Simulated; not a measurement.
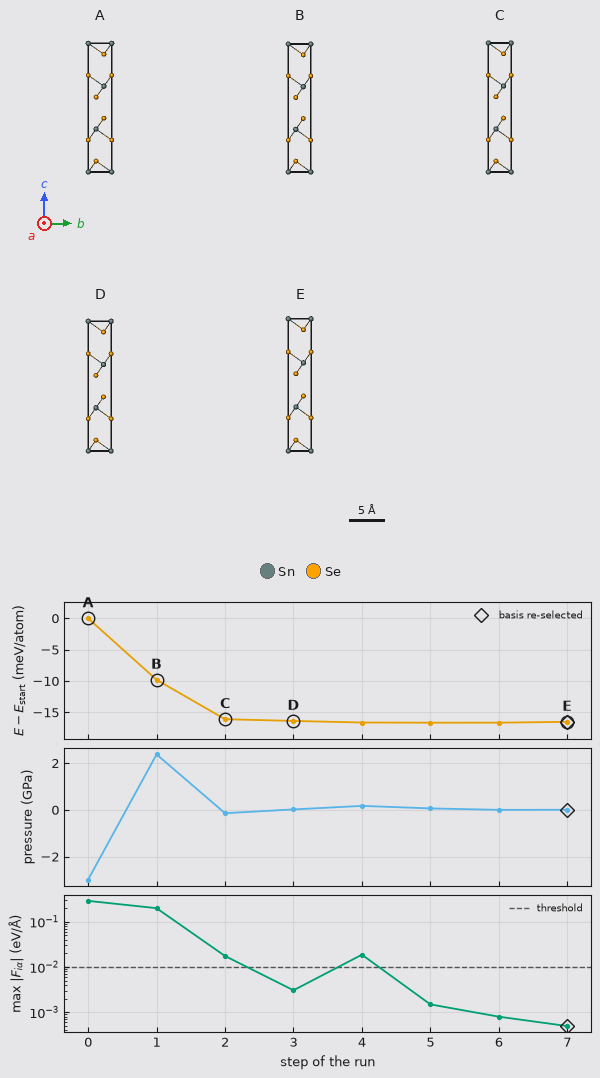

Frames of a relaxation of crystalline SnSe2 (built on the PbI2-166 type type), marked on the history of the run. A ball-and-stick model of the conventional cell (3 times the calculation's cell), seen along the a axis. Lengths and directions refer to the drawn axes.

Method: DFT, PBEsol, plane waves, PAW.

Input
```yaml
crystal:
  lattice:
    - [1.96045647, 1.13187007, 6.22710855]
    - [-1.96045647, 1.13187007, 6.22710855]
    - [0.0, -2.26374014, 6.22710855]
  atoms:
    - { symbol: Sn, position: [0.0, 0.0, 0.0] }
    - { symbol: Se, position: [0.75135135, 0.75135135, 0.75135135] }
    - { symbol: Se, position: [0.24864865, 0.24864865, 0.24864865] }
kpoints:
  mp_grid: { grid: [6, 6, 6] }
hamiltonian:
  xc: pbesol
scf:
  occupations: { method: fermi_dirac, width: 0.03 }
relax:
  f_tol: 0.01
  cell: {}
  max_steps: 120
```

Command:
```bash
dft run input.yaml --threads 2 --pin off --max-ram 20275MiB --backend cpu --events-out ev --progress --plain --runs-dir out
```

> Describe the path.

Over 6 accepted moves (7 points after the start) the energy falls by 16.5 meV per atom. The largest force component goes from 0.29 to 0.0005 eV/Å. Pressure: −2.98 GPa at the start and 0.01 GPa at the end. The SCF was repeated once at an unchanged geometry on a basis and grid sized afresh for the cell, which shifted the energy by 0.1 meV per atom at most. The largest moves relative to the cell, 0.044 Å, are those of Se2 and Se3. Se3 goes along +c. Sn stays in place. The volume changes by −2.6 %, with a = b 3.921 → 3.817 Å (−2.7 %), c 18.681 → 19.198 Å (+2.8 %). Among the contacts that change: Sn1–Se2 2.762 → 2.712 Å. The space group stays R-3m (No. 166). Energy changes below include the shifts from bases selected anew. From step 0 to 1: volume −8.1 %, energy −9.8 meV per atom. From step 1 to 2: volume +4.2 %, energy −6.3 meV per atom. From step 2 to 3: volume +0.1 %, energy −0.3 meV per atom. From step 3 to 7: Se atoms move most (0.03 Å), volume +1.5 %, energy −0.1 meV per atom.

| step | E − E(0), meV/atom | largest force component, eV/Å | pressure, GPa | volume, Å³/atom | note |
| --- | --- | --- | --- | --- | --- |
| 0 | 0.00 | 0.2906 | -2.98 | 27.636 |  |
| 1 | -9.79 | 0.2003 | 2.38 | 25.402 |  |
| 2 | -16.07 | 0.0176 | -0.14 | 26.461 |  |
| 3 | -16.35 | 0.0031 | 0.02 | 26.501 |  |
| 4 | -16.60 | 0.0188 | 0.17 | 26.752 |  |
| 5 | -16.63 | 0.0015 | 0.07 | 26.850 |  |
| 6 | -16.62 | 0.0008 | 0.00 | 26.910 |  |
| 7 | -16.49 | 0.0005 | 0.01 | 26.910 | same geometry, new basis |

Timing: the PBEsol relaxation behind this (3 atoms in its input) needed 9.1 s of wall time on 2 threads of AMD EPYC 7R13 (Zen 3), with a peak memory of 0.62 GiB. The host was shared, and the program was a development build.
